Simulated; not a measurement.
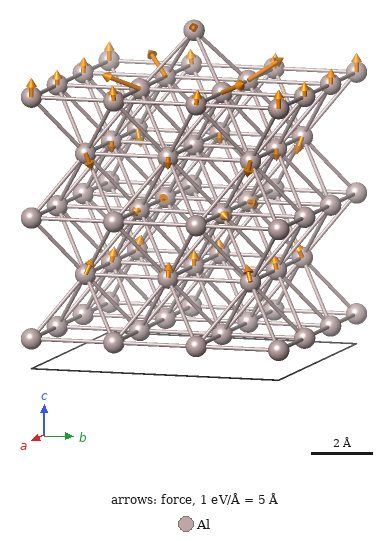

Starting geometry of a slab of composition Al with the computed forces as orange arrows. The picture is a ball-and-stick view of the cell of the calculation, outlined in the plane, without the vacuum (origin shifted), seen slightly off an axis.

It is Al on Al(100), set down by a guess. The run was meant to prepare an end point of a later path (adatom exchange) calculation, from a guessed geometry; whether the relaxed structure still is that end point isn't judged here. 9 atoms are held fixed.

All numbers below come from DFT PBE, scalar-relativistic, plane waves, PAW. Set-up: plane-wave cutoff 420 eV; k-point mesh 4 × 4 × 1; occupations gaussian; smearing width 0.1 eV; no spin polarisation; atoms relaxed in a fixed cell; force threshold 0.02 eV/Å; at most 60 steps.

Q: What follows when this structure is relaxed?

A: It isn't relaxed: the largest force vector, on an Al atom, is 0.32 eV/Å. The final displacements follow the starting forces only in part (cosine between the two patterns 0.61). After 6 accepted moves (8 points after the start) the energy has fallen by 0.161 eV per cell of the calculation. Largest force component left free by the constraints: 0.22 eV/Å at the start, 0.011 eV/Å at the end. The line search rejected the trial step at point 3 of the run, counted from 0. 1 step only repeated the SCF at the same geometry. The largest move is that of an Al atom, 0.23 Å along the normal (+c). The cell stays as it was. Some distances before and after: Al–Al 2.857 → 3.104 Å, Al–Al 2.857 → 2.736 Å, Al–Al 2.857 → 2.965 Å, Al–Al 2.733 → 2.652 Å. Among the angles between lasting bonds that change: Al–Al–Al 96.0° → 111.7°, Al–Al–Al 63.3° → 71.6°, Al–Al–Al 63.7° → 71.7°.

The PBE relaxation behind this (46 atoms in its input) took 6.8 min of wall time on 8 threads (processor not recorded). The command was `dft run input.yaml --threads 8 --pin off --max-ram 20480MiB --backend cpu --events-out ev --progress --plain --runs-dir out`. The program was a development build.
